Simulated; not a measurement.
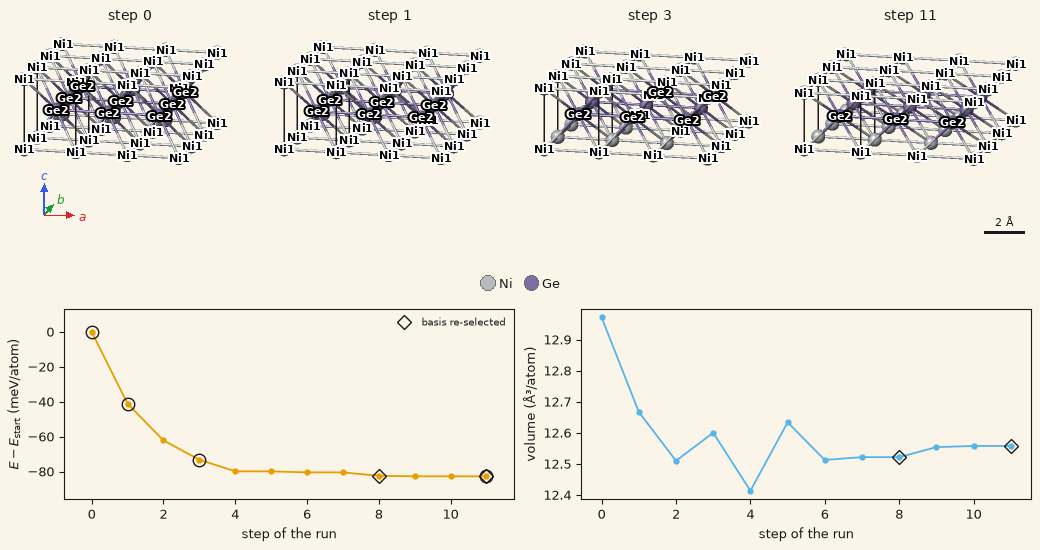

Frames of a relaxation of solid NiGe (built on the CuAu (L1 type), marked on the history of the run. A ball-and-stick model of the cell of the calculation, repeated 3 × 3 × 1 with one cell outlined, seen slightly off an axis.

Computed with DFT PBEsol, scalar-relativistic, plane waves, PAW. Settings: plane-wave cutoff 420 eV; k-point mesh 16 × 16 × 12; occupations gaussian; smearing width 0.1 eV; no spin polarisation; cell and atoms relaxed; force threshold 0.01 eV/Å; at most 80 steps.

Describe the path.

No atom moves by more than 0.005 Å relative to the cell. The drawn cell changes as follows: a = b 2.672 → 2.929 Å (+9.6 %), c 3.634 → 2.927 Å (−19.5 %); the volume changes by −3.2 %. Among the contacts that change: Ni1–Ni1 2.672 → 2.929 Å, Ge2–Ge2 2.672 → 2.929 Å, Ni1–Ge2 2.621 → 2.536 Å. The space group (tolerance 0.01 Å) goes from P4/mmm (No. 123) to Pm-3m (No. 221). Over 9 accepted moves (11 points after the start) the energy falls by 82.7 meV per atom. All forces vanish by symmetry, so only the cell relaxes. Pressure: −4.60 GPa at the start and 0.00 GPa at the end. The SCF was repeated twice at an unchanged geometry on a basis and grid sized afresh for the cell, which shifted the energy by 2.0 meV per atom at most. Energy changes below include the shifts from bases selected anew. From step 0 to 1: volume −2.3 %, energy −41.1 meV per atom. From step 1 to 3: volume −0.5 %, energy −32.1 meV per atom. From step 3 to 11: volume −0.3 %, energy −9.5 meV per atom.

```csv
step,"E − E(0), meV/atom","pressure, GPa","volume, Å³/atom",note
0,0.00,-4.60,12.971,
1,-41.14,-1.53,12.667,
2,-62.14,0.49,12.510,
3,-73.24,-0.60,12.600,
4,-79.87,1.50,12.413,
5,-79.89,-1.46,12.634,
6,-80.48,0.12,12.513,
7,-80.48,0.00,12.522,
8,-82.43,0.46,12.522,"same geometry, new basis"
9,-82.73,0.05,12.554,
10,-82.73,0.00,12.558,
11,-82.74,0.00,12.558,"same geometry, new basis"
```

Limits of the set-up: an element that often carries a moment was run without spin polarisation.

A run of the PBEsol cell relaxation behind this (2 atoms in its input) needed 80 s of wall time on one thread of Intel Xeon Platinum 8488C (Sapphire Rapids), with a peak memory of 0.51 GiB. Launch command: `dft run input.yaml --threads 1 --pin off --max-ram 2560MiB --backend cpu --events-out ev --progress --plain --runs-dir out`. The host was shared, so the time is rough. The program was a development build.
